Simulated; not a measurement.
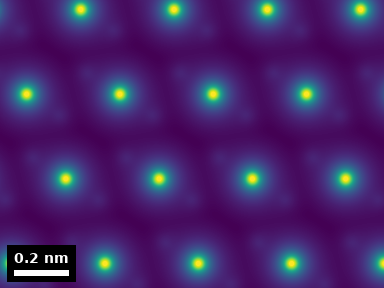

Projected-potential map of ThH2 (I4/mmm, No. 139) along [111]. Computed as the sum of neutral-atom potentials (tabulated electron scattering factors, B = 0.5 Å²) projected along the beam and smoothed by 0.25 Å; brighter is more positive. The display is stretched by a gamma of 0.7; percentages refer to the linear signal. Model: coordinates from a relaxation at fixed volume with DFT PBEsol, scalar-relativistic, plane waves, PAW.

Question: Interpret the image.

Answer: The columns repeat on a centred rectangular net of 3.69 × 5.77 Å (plane group c2mm). The brightest columns hold 1 Th per repeat. The H columns make no clear peak of their own: they are too faint or too near a brighter column. The shortest distance between visible columns is 3.43 Å in projection (between Th columns). Along the beam the structure repeats every 3.75 Å (by the cell; the image doesn't show it).

```json
{"column": "Th", "atoms along the beam per repeat": "1 Th", "peak brightness": "100 %"}
{"column": "H", "atoms along the beam per repeat": "1 H", "peak brightness": "5 %"}
```

Run time: a run of the PBEsol fixed-volume relaxation behind this (3 atoms in its input) needed 7.8 s (wall time) on 4 threads of Intel Xeon Platinum 8375C (Ice Lake). The host was shared, so the time is rough. The program was a development build.
